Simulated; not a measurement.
**armchair GaN nanoribbon (N = 9, H edges): bands under strain**

Aim: is the armchair GaN nanoribbon (N = 9, H edges) a metal or a semiconductor?

Program: an electronic-structure code. Level of theory: DFT PBE, plane waves, PAW; relaxation of a wire's period, in the first sound run; inputs show where later runs differ. Results are calculated unless marked as measured.

## 1. Set-up

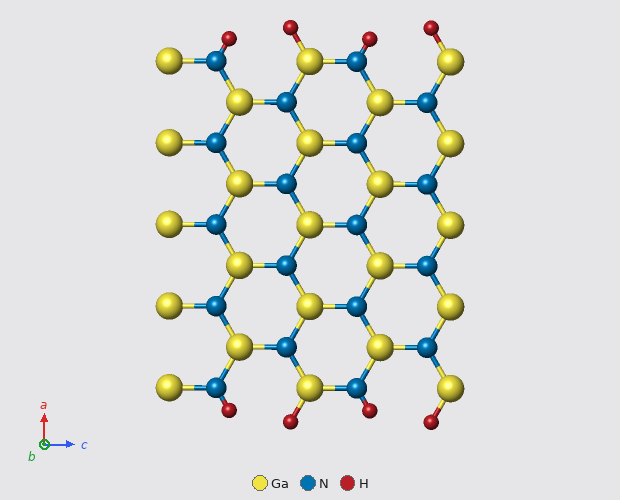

Start, viewed from the side, with the c axis across the page; gallium yellow, nitrogen blue, hydrogen red. 1×1×2 cells are drawn. Some periodic images of atoms are drawn too.

The cell holds 22 atoms: 9 Ga, 9 N and 4 H. Cell: a = 22.467 Å, b = 7.000 Å, c = 5.550 Å, α = 90.0°, β = 90.0°, γ = 90.0°. Vacuum lies along a and b. The structure's axis is c.

Structure file:

```xyz
22
Lattice="22.4670 0.0000 0.0000 0.0000 7.0000 0.0000 0.0000 0.0000 5.5500" Properties=species:S:1:pos:R:3
Ga    4.8250    3.5000    0.0000
Ga    8.0293    3.5000    0.0000
Ga   11.2336    3.5000    0.0000
Ga   14.4379    3.5000    0.0000
Ga   17.6422    3.5000    0.0000
N     4.8250    3.5000    1.8500
N     8.0293    3.5000    1.8500
N    11.2336    3.5000    1.8500
N    14.4379    3.5000    1.8500
N    17.6422    3.5000    1.8500
H     3.9417    3.5000    2.3600
H    18.5255    3.5000    2.3600
Ga    6.4272    3.5000    2.7750
Ga    9.6315    3.5000    2.7750
Ga   12.8358    3.5000    2.7750
Ga   16.0400    3.5000    2.7750
N     6.4272    3.5000    4.6250
N     9.6315    3.5000    4.6250
N    12.8358    3.5000    4.6250
N    16.0400    3.5000    4.6250
H     3.5000    3.5000    4.7850
H    18.9672    3.5000    4.7850
```

## 2. The relaxed wire

Band widths follow the bond lengths, so the wire is relaxed first. The atoms and the third cell vector are free; the box across stays fixed as vacuum. A Fermi-Dirac smearing is set since the result may be a metal. The pressure printed is a third of the stress's trace over the whole box, vacuum included; only the stress along the axis is relaxed.

Contents of input.yaml:

```yaml
crystal:
  lattice:
    - [22.467, 0.0, 0.0]
    - [0.0, 7.0, 0.0]
    - [0.0, 0.0, 5.55]
  atoms:
    - { symbol: Ga, position: [0.214760265, 0.5, 0.0] }
    - { symbol: Ga, position: [0.35738251, 0.5, 0.0] }
    - { symbol: Ga, position: [0.500004756, 0.5, 0.0] }
    - { symbol: Ga, position: [0.642627002, 0.5, 0.0] }
    - { symbol: Ga, position: [0.785249248, 0.5, 0.0] }
    - { symbol: "N", position: [0.214760265, 0.5, 0.333333333] }
    - { symbol: "N", position: [0.35738251, 0.5, 0.333333333] }
    - { symbol: "N", position: [0.500004756, 0.5, 0.333333333] }
    - { symbol: "N", position: [0.642627002, 0.5, 0.333333333] }
    - { symbol: "N", position: [0.785249248, 0.5, 0.333333333] }
    - { symbol: H, position: [0.175442781, 0.5, 0.425225225] }
    - { symbol: H, position: [0.824566731, 0.5, 0.425225225] }
    - { symbol: Ga, position: [0.286071388, 0.5, 0.5] }
    - { symbol: Ga, position: [0.428693633, 0.5, 0.5] }
    - { symbol: Ga, position: [0.571315879, 0.5, 0.5] }
    - { symbol: Ga, position: [0.713938125, 0.5, 0.5] }
    - { symbol: "N", position: [0.286071388, 0.5, 0.833333333] }
    - { symbol: "N", position: [0.428693633, 0.5, 0.833333333] }
    - { symbol: "N", position: [0.571315879, 0.5, 0.833333333] }
    - { symbol: "N", position: [0.713938125, 0.5, 0.833333333] }
    - { symbol: H, position: [0.155784039, 0.5, 0.862162162] }
    - { symbol: H, position: [0.844225473, 0.5, 0.862162162] }
kpoints:
  mp_grid: { grid: [1, 1, 15] }
scf:
  occupations: { method: fermi_dirac, width: 0.05 }
hamiltonian:
  xc: pbe
relax:
  cell: { fix: [a, b, alpha, beta, gamma] }
  max_steps: 45
  f_tol: 0.03
```

On the command line:

```bash
$ dft run input.yaml --threads 4 --pin off --max-ram 16384MiB --backend cpu --events-out ev --progress --plain --runs-dir out
```

Numbers of over 12 decimals in the logs are rounded to 6 here.

The log of the run:

```text
Engine: dft, aarch64-unknown-linux-gnu
Pseudopotentials: kind: paw
Pseudopotential: Ga, paw, valence charge 13, recommended cutoff 420 eV (normal), Ga.paw
Pseudopotential: N, paw, valence charge 5, recommended cutoff 420 eV (normal), N.paw
Pseudopotential: H, paw, valence charge 1, recommended cutoff 420 eV (normal), H.paw
Functional definition: PBE
  parameter kappa = 0.804
  parameter beta = 0.066725
  exchange = pbe_x(kappa = kappa, mu = beta*pi^2/3)
  correlation = pbe_c(beta = beta)
Crystal: 22 atoms, lattice volume = 872.843 Å³
Basis set: ecut = 420 eV, 17023 PW (Γ), exchange–correlation on 320×96×80 points (8 copies of the dense FFT grid, shifted against one another)
Bands: 105, of which v1, the nominal top of the filled ones, is band 83 counted from 1 (82 counted from 0)
Symmetry: 4 space group operations
Space group: Pmm2 (ITA 25), of the structure as read, at distance tolerance 9.6e-5 Å
k-points: 8 of 15 (time reversal used)
Non-local potential: Ga, projectors of the file, l = 0: 2, l = 1: 2, l = 2: 3, l = 3: 1
Non-local potential: N, projectors of the file, l = 0: 2, l = 1: 2, l = 2: 1
Non-local potential: H, projectors of the file, l = 0: 2, l = 1: 1
PAW form: soft (Blöchl's): semilocal exchange-correlation on the pseudo side does not see the compensation charge
PAW one-centre angular grid: Ga, 590 points (default); XC on 64 Gauss nodes
PAW one-centre angular grid: N, 110 points (default); XC on 64 Gauss nodes
PAW one-centre angular grid: H, 110 points (default); XC on 64 Gauss nodes
Initial density: superposition of atomic densities (neutral atoms: chi_scale 0, normalization atom), corrected by the library's trained network
Initial wavefunctions: pseudopotential atomic-orbital guess
Functional: x = pbe(κ = 0.804, μ = 0.219515), c = pbe(β = 0.066725)
SCF iter   1: F=—  HF=-37567.992078 eV  |F-HF|=—  |Δ(HF+E_count)|=         —  Δρ=2.24e-3  dr2=3.25e-2  ethr=1.77e-3  ⟨swp⟩=6.0  Hψ=3587  notcnv=0  defer=8
preconditioner: auto → Resta (q_TF=auto, 2.069 Å⁻¹)  ε∞=2.2  [insulator: Δε(μ)=2.373 eV  Ē_g=14.850 eV  σ=0.050 eV  W_gap=1.00  n_scr=124 (ndim 8)  ℏωp=16.2 eV  f_vac=0.614  D(μ)=0.00/eV (n_scr^D=0)  ε∞_Penn≈2.2  vacuum switching on, ρ_ref=1.6e-2 e/Å³]
SCF iter   2: F=—  HF=-37568.007564 eV  |F-HF|=—  |Δ(HF+E_count)|=   1.55e-2  Δρ=9.56e-4  dr2=6.43e-3  ethr=1.95e-5  ⟨swp⟩=2.0  Hψ=1369  notcnv=0  defer=115
SCF iter   3: F=—  HF=-37568.013709 eV  |F-HF|=—  |Δ(HF+E_count)|=   6.15e-3  Δρ=5.13e-4  dr2=1.76e-3  ethr=3.87e-6  ⟨swp⟩=2.0  Hψ=1028  notcnv=0  defer=115
SCF iter   4: F=—  HF=-37568.014543 eV  |F-HF|=—  |Δ(HF+E_count)|=   8.34e-4  Δρ=1.28e-4  dr2=1.69e-4  ethr=1.06e-6  ⟨swp⟩=2.4  Hψ=1442  notcnv=0  defer=115
SCF iter   5: F=—  HF=-37568.014534 eV  |F-HF|=—  |Δ(HF+E_count)|=   8.92e-6  Δρ=6.08e-5  dr2=3.38e-5  ethr=1.02e-7  ⟨swp⟩=2.1  Hψ=1348  notcnv=0  defer=115
SCF iter   6: F=—  HF=-37568.014341 eV  |F-HF|=—  |Δ(HF+E_count)|=   1.92e-4  Δρ=1.94e-5  dr2=3.13e-6  ethr=2.04e-8  ⟨swp⟩=2.0  Hψ=1299  notcnv=0  defer=115
SCF iter   7: F=—  HF=-37568.014347 eV  |F-HF|=—  |Δ(HF+E_count)|=   5.27e-6  Δρ=6.33e-6  dr2=2.77e-7  ethr=1.89e-9  ⟨swp⟩=2.0  Hψ=1389  notcnv=0  defer=115
SCF iter   8: F=-37568.014347 eV  HF=-37568.014347 eV  |F-HF|=3.86e-8  |Δ(HF+E_count)|=   2.97e-7  Δρ=1.91e-6  dr2=2.69e-8  ethr=6.02e-11  ⟨swp⟩=5.0  Hψ=2893  notcnv=0
SCF 1 converged in 8 iterations: F = -37568.014347 eV  dr2 = 2.69e-8
  greatest PAW one-centre occupation: 0.996 electrons in one spin orbital (limit 2), on the Ga atom at site 4 (counted from 0), in its partial waves of l = 2
relax step   1: F+E_penalty+E_count = -37568.01434709 eV  Δ(F+E_penalty+E_count) = +0.000e0 eV  max|allowed force component| = 5.324e-1 eV/Å  Δτ_max = 0.0000 Å  P = +0.239 GPa  Ω = 872.843 Å³  fix = [a, b, alpha, beta, gamma]  reactions: a +0.235, b +0.232 GPa  (8 SCF iters, dr2 threshold 1.00e-7 eV, accepted)
Crystal: 22 atoms, lattice volume = 874.379 Å³
Basis set: ecut = 420 eV, 17043 PW (Γ), exchange–correlation on 320×96×80 points (8 copies of the dense FFT grid, shifted against one another)
Initial density: handed on by an earlier stage of this run
Initial wavefunctions: those handed on with the density
iter 1 solved again at ethr=5.23e-5 eV; its pass at ethr=3.10e-3 eV (dr2=8.68e-2 eV) is discarded
SCF iter   1: F=—  HF=-37568.124336 eV  |F-HF|=—  |Δ(HF+E_count)|=         —  Δρ=3.68e-3  dr2=8.71e-2  ethr=5.23e-5  ⟨swp⟩=3.2  Hψ=3401  notcnv=0
preconditioner: auto → Resta (q_TF=auto, 2.068 Å⁻¹)  ε∞=2.2  [insulator: Δε(μ)=2.434 eV  Ē_g=14.824 eV  σ=0.050 eV  W_gap=1.00  n_scr=124 (ndim 8)  ℏωp=16.2 eV  f_vac=0.615  D(μ)=0.00/eV (n_scr^D=0)  ε∞_Penn≈2.2  vacuum switching on, ρ_ref=1.6e-2 e/Å³]
SCF iter   2: F=—  HF=-37568.102440 eV  |F-HF|=—  |Δ(HF+E_count)|=   2.19e-2  Δρ=1.77e-3  dr2=1.44e-2  ethr=5.23e-5  ⟨swp⟩=2.5  Hψ=1250  notcnv=0
SCF iter   3: F=—  HF=-37568.100920 eV  |F-HF|=—  |Δ(HF+E_count)|=   1.52e-3  Δρ=7.88e-4  dr2=5.50e-3  ethr=8.69e-6  ⟨swp⟩=2.0  Hψ=1499  notcnv=0
SCF iter   4: F=—  HF=-37568.099901 eV  |F-HF|=—  |Δ(HF+E_count)|=   1.02e-3  Δρ=2.11e-4  dr2=2.57e-4  ethr=3.32e-6  ⟨swp⟩=2.0  Hψ=1501  notcnv=0
SCF iter   5: F=—  HF=-37568.099665 eV  |F-HF|=—  |Δ(HF+E_count)|=   2.35e-4  Δρ=6.70e-5  dr2=3.30e-5  ethr=1.55e-7  ⟨swp⟩=2.0  Hψ=1234  notcnv=0
SCF iter   6: F=—  HF=-37568.099668 eV  |F-HF|=—  |Δ(HF+E_count)|=   2.44e-6  Δρ=2.45e-5  dr2=4.83e-6  ethr=1.99e-8  ⟨swp⟩=2.0  Hψ=1496  notcnv=0
SCF iter   7: F=-37568.099669 eV  HF=-37568.099669 eV  |F-HF|=1.81e-7  |Δ(HF+E_count)|=   6.72e-7  Δρ=8.15e-6  dr2=4.51e-7  ethr=1.33e-9  ⟨swp⟩=5.0  Hψ=2565  notcnv=0
SCF 2 converged in 7 iterations: F = -37568.099669 eV  dr2 = 4.51e-7
relax step   2: F+E_penalty+E_count = -37568.09966871 eV  Δ(F+E_penalty+E_count) = -8.532e-2 eV  max|allowed force component| = 2.401e-1 eV/Å  Δτ_max = 0.0578 Å  P = +0.120 GPa  Ω = 874.379 Å³  energy of the carried Pulay correction = -1.169e-3 eV  fix = [a, b, alpha, beta, gamma]  reactions: a +0.085, b +0.230 GPa  (7 SCF iters, dr2 threshold 2.20e-6 eV, accepted)
Crystal: 22 atoms, lattice volume = 875.646 Å³
Basis set: ecut = 420 eV, 17075 PW (Γ), exchange–correlation on 320×96×80 points (8 copies of the dense FFT grid, shifted against one another)
iter 1 solved again at ethr=9.76e-6 eV; its pass at ethr=3.10e-3 eV (dr2=1.62e-2 eV) is discarded
SCF iter   1: F=—  HF=-37568.112471 eV  |F-HF|=—  |Δ(HF+E_count)|=         —  Δρ=1.43e-3  dr2=1.39e-2  ethr=9.76e-6  ⟨swp⟩=2.4  Hψ=3236  notcnv=0
preconditioner: auto → Resta (q_TF=auto, 2.068 Å⁻¹)  ε∞=2.2  [insulator: Δε(μ)=2.435 eV  Ē_g=14.813 eV  σ=0.050 eV  W_gap=1.00  n_scr=124 (ndim 8)  ℏωp=16.2 eV  f_vac=0.615  D(μ)=0.00/eV (n_scr^D=0)  ε∞_Penn≈2.2  vacuum switching on, ρ_ref=1.6e-2 e/Å³]
SCF iter   2: F=—  HF=-37568.108988 eV  |F-HF|=—  |Δ(HF+E_count)|=   3.48e-3  Δρ=6.44e-4  dr2=2.09e-3  ethr=8.38e-6  ⟨swp⟩=2.0  Hψ=1072  notcnv=0
SCF iter   3: F=—  HF=-37568.108572 eV  |F-HF|=—  |Δ(HF+E_count)|=   4.17e-4  Δρ=3.29e-4  dr2=9.43e-4  ethr=1.26e-6  ⟨swp⟩=2.1  Hψ=1502  notcnv=0
SCF iter   4: F=—  HF=-37568.108412 eV  |F-HF|=—  |Δ(HF+E_count)|=   1.60e-4  Δρ=8.29e-5  dr2=3.57e-5  ethr=5.68e-7  ⟨swp⟩=2.0  Hψ=1501  notcnv=0
SCF iter   5: F=—  HF=-37568.108419 eV  |F-HF|=—  |Δ(HF+E_count)|=   7.17e-6  Δρ=2.83e-5  dr2=6.75e-6  ethr=2.15e-8  ⟨swp⟩=2.0  Hψ=1178  notcnv=0
SCF iter   6: F=-37568.108419 eV  HF=-37568.108419 eV  |F-HF|=4.67e-7  |Δ(HF+E_count)|=   2.19e-7  Δρ=1.10e-5  dr2=1.12e-6  ethr=1.33e-9  ⟨swp⟩=5.0  Hψ=2995  notcnv=0
SCF 3 converged in 6 iterations: F = -37568.108419 eV  dr2 = 1.12e-6
  greatest PAW one-centre occupation: 0.996 electrons in one spin orbital (limit 2), on the Ga atom at site 0 (counted from 0), in its partial waves of l = 2
relax step   3: F+E_penalty+E_count = -37568.10841873 eV  Δ(F+E_penalty+E_count) = -8.750e-3 eV  max|allowed force component| = 5.043e-2 eV/Å  Δτ_max = 0.0225 Å  P = +0.077 GPa  Ω = 875.646 Å³  energy of the carried Pulay correction = -2.132e-3 eV  fix = [a, b, alpha, beta, gamma]  reactions: a +0.023, b +0.229 GPa  (6 SCF iters, dr2 threshold 2.20e-6 eV, accepted)
[...]
relax step   4: F+E_penalty+E_count = -37568.10857461 eV  Δ(F+E_penalty+E_count) = -1.559e-4 eV  max|allowed force component| = 2.080e-2 eV/Å  Δτ_max = 0.0044 Å  P = +0.075 GPa  Ω = 875.789 Å³  energy of the carried Pulay correction = -2.240e-3 eV  fix = [a, b, alpha, beta, gamma]  reactions: a +0.000, b +0.229 GPa  (6 SCF iters, dr2 threshold 1.59e-7 eV, accepted)
Initial wavefunctions: pseudopotential atomic-orbital guess (no wavefunctions were taken with the density)
iter 1 solved again at ethr=6.98e-8 eV; its pass at ethr=3.10e-3 eV (dr2=1.16e-4 eV) is discarded
SCF iter   1: F=—  HF=-37568.106159 eV  |F-HF|=—  |Δ(HF+E_count)|=         —  Δρ=7.20e-5  dr2=1.19e-6  ethr=6.98e-8  ⟨swp⟩=4.2  Hψ=6361  notcnv=0
preconditioner: auto → Resta (q_TF=auto, 2.068 Å⁻¹)  ε∞=2.2  [insulator: Δε(μ)=2.442 eV  Ē_g=14.812 eV  σ=0.050 eV  W_gap=1.00  n_scr=124 (ndim 8)  ℏωp=16.2 eV  f_vac=0.614  D(μ)=0.00/eV (n_scr^D=0)  ε∞_Penn≈2.2  vacuum switching on, ρ_ref=1.6e-2 e/Å³]
SCF iter   2: F=—  HF=-37568.109232 eV  |F-HF|=—  |Δ(HF+E_count)|=   3.07e-3  Δρ=3.61e-5  dr2=3.13e-7  ethr=7.14e-10  ⟨swp⟩=3.0  Hψ=1721  notcnv=0
SCF iter   3: F=—  HF=-37568.110824 eV  |F-HF|=—  |Δ(HF+E_count)|=   1.59e-3  Δρ=6.95e-6  dr2=1.18e-7  ethr=1.89e-10  ⟨swp⟩=3.0  Hψ=1720  notcnv=0
SCF iter   4: F=—  HF=-37568.110889 eV  |F-HF|=—  |Δ(HF+E_count)|=   6.49e-5  Δρ=1.13e-6  dr2=7.92e-9  ethr=7.10e-11  ⟨swp⟩=3.0  Hψ=1545  notcnv=0
SCF iter   5: F=—  HF=-37568.110892 eV  |F-HF|=—  |Δ(HF+E_count)|=   2.92e-6  Δρ=5.86e-7  dr2=3.46e-9  ethr=4.77e-12  ⟨swp⟩=3.0  Hψ=1596  notcnv=0
SCF iter   6: F=—  HF=-37568.110892 eV  |F-HF|=—  |Δ(HF+E_count)|=   3.10e-7  Δρ=1.95e-7  dr2=3.39e-10  ethr=2.09e-12  ⟨swp⟩=2.0  Hψ=1500  notcnv=0
SCF iter   7: F=-37568.110892 eV  HF=-37568.110892 eV  |F-HF|=1.60e-10  |Δ(HF+E_count)|=   1.65e-8  Δρ=5.09e-8  dr2=1.82e-11  ethr=1.00e-12  ⟨swp⟩=4.6  Hψ=2461  notcnv=0
SCF 5 converged in 7 iterations: F = -37568.110892 eV  dr2 = 1.82e-11
relax step   5: F+E_penalty+E_count = -37568.11089233 eV  Δ(F+E_penalty+E_count) = -2.318e-3 eV  max|allowed force component| = 2.105e-2 eV/Å  Δτ_max = 0.0000 Å  P = +0.078 GPa  Ω = 875.789 Å³  fix = [a, b, alpha, beta, gamma]  reactions: a -0.004, b +0.242 GPa  stress off target by 3.79e-3 GPa on what of the cell is left free  SCF on the basis re-selected at this cell (its energy is not comparable with the rows above)  (7 SCF iters)
basis re-selected at this cell: Δ(F+E_penalty+E_count) = -2.318e-3 eV, ΔP = +0.003 GPa vs the last step (what re-selecting the basis moved, of the pressure what is left beyond the Pulay correction that the steps carried, after the strain that the cell walked since its last selection, with what the two solves' SCF thresholds leave and, on support functions, any second-order correction that the steps lacked; it is no m [...]
SCF converged after 7 iterations
Free energy (F): -37568.110892 eV
Harris-Foulkes:  -37568.110892 eV  (|F-HF|=1.60e-10)
Internal energy: -37568.110892 eV  (E = F + TS)
E sigma→0 (E₀):  -37568.110892 eV
Fermi energy:    -0.562759 eV
--- Per-component energies (eV) ---
  E_band       = -1887.761650
  E_kinetic    = 2256.712913
  E_local      = -65272.035771  (includes V_loc(G=0)·N_el)
  E_nonlocal   = 4258.838602
  E_hartree    = 31004.624068
  E_xc         = -1184.777503
  E_vxc        = -1237.310639  (∫ρ·V_xc dr)
  E_paw        = -19064.568286  (= ΣΔE_a)
  E_vpaw       = -3903.209291  (= ΣTr[D̂ρ^β])
  E_aug_tail   = -0.005383  (compensation charges beyond the density's cutoff)
  E_ewald      = 10433.100467
  E_smearing   = -0.000000  (= −TS)
  E_closure    = -0.000000  (closes the sum)
  Σ components = -37568.110892   (vs F -37568.110892, Δ=0.00e0)
--- Forces (eV/Å), atoms counted from 1 ---
  atom   1  Ga    -0.01039640     0.00000000    -0.00206344
  atom   2  Ga     0.00044341     0.00000000     0.00041813
  atom   3  Ga    -0.00000000     0.00000000    -0.00061893
  atom   4  Ga    -0.00044341     0.00000000     0.00041813
  atom   5  Ga     0.01039640     0.00000000    -0.00206344
  atom   6  N      0.00378936     0.00000000     0.02105324
  atom   7  N      0.00258414     0.00000000     0.00085457
  atom   8  N      0.00000000     0.00000000     0.00001047
  atom   9  N     -0.00258414     0.00000000     0.00085457
  atom  10  N     -0.00378936     0.00000000     0.02105324
  atom  11  H      0.00450191     0.00000000    -0.01485646
  atom  12  H     -0.00450191     0.00000000    -0.01485646
  atom  13  Ga    -0.00415716     0.00000000    -0.00303616
  atom  14  Ga     0.00000407     0.00000000    -0.00144614
  atom  15  Ga    -0.00000407     0.00000000    -0.00144614
  atom  16  Ga     0.00415716     0.00000000    -0.00303616
  atom  17  N      0.00134461     0.00000000    -0.00217445
  atom  18  N     -0.00010486     0.00000000     0.00008053
  atom  19  N      0.00010486     0.00000000     0.00008053
  atom  20  N     -0.00134461     0.00000000    -0.00217445
  atom  21  H      0.00325556     0.00000000     0.00147355
  atom  22  H     -0.00325556     0.00000000     0.00147355
  max |Σ_I F_I| component: 1.71e-6 eV/Å
--- Stress (GPa, compression-positive) ---
       -0.003981      -0.000000      -0.000000
       -0.000000       0.242276      -0.000000
       -0.000000      -0.000000      -0.003792
  P = ⅓ Tr σ = 0.0782 GPa (0.782 kbar)
--- Relaxed structure (4 steps of the walk, 4 accepted, 1 SCFs on fresh bases) ---
  F+E_penalty+E_count = -37568.11089233 eV   max|allowed force component| = 2.105e-2 eV/Å   (the final SCF, on the basis selected at the relaxed cell)
  cell:  # Å, volume = 875.7888 Å³
    - [22.467, 0.0, 0.0]
    - [0.0, 7.0, 0.0]
    - [0.0, 0.0, 5.568731]
  atoms:
    - { symbol: Ga, position: [0.213008, 0.5, -0.00390605] }
    - { symbol: Ga, position: [0.356946, 0.5, 0.00339676] }
    - { symbol: Ga, position: [0.5, 0.5, 0.00311799] }
    - { symbol: Ga, position: [0.643054, 0.5, 0.00339676] }
    - { symbol: Ga, position: [0.786992, 0.5, -0.00390605] }
    - { symbol: N, position: [0.217253, 0.5, 0.324710] }
    - { symbol: N, position: [0.357297, 0.5, 0.336326] }
    - { symbol: N, position: [0.5, 0.5, 0.336260] }
    - { symbol: N, position: [0.642703, 0.5, 0.336326] }
    - { symbol: N, position: [0.782747, 0.5, 0.324710] }
    - { symbol: H, position: [0.178223, 0.5, 0.417806] }
    - { symbol: H, position: [0.821777, 0.5, 0.417806] }
    - { symbol: Ga, position: [0.286156, 0.5, 0.504118] }
    - { symbol: Ga, position: [0.428643, 0.5, 0.503246] }
    - { symbol: Ga, position: [0.571357, 0.5, 0.503246] }
    - { symbol: Ga, position: [0.713844, 0.5, 0.504118] }
    - { symbol: N, position: [0.285294, 0.5, 0.836738] }
    - { symbol: N, position: [0.428456, 0.5, 0.836483] }
    - { symbol: N, position: [0.571544, 0.5, 0.836483] }
    - { symbol: N, position: [0.714706, 0.5, 0.836738] }
    - { symbol: H, position: [0.152675, 0.5, 0.858781] }
    - { symbol: H, position: [0.847325, 0.5, 0.858781] }
```

The job ended after 86 s (4 threads of Arm Neoverse V2, shared host; peak memory 2.1 GiB).

[end of part 1 of 4]

[Logs are printed without paths, hosts, clocks, repeated set-up lines and the standing remarks that a program may print on its own settings, such as how far it seeks lower states.]

[Hosts, paths, dates, database ids (printed as entryN), source tags and the programs' standing remarks are cut or masked in the printed files.]
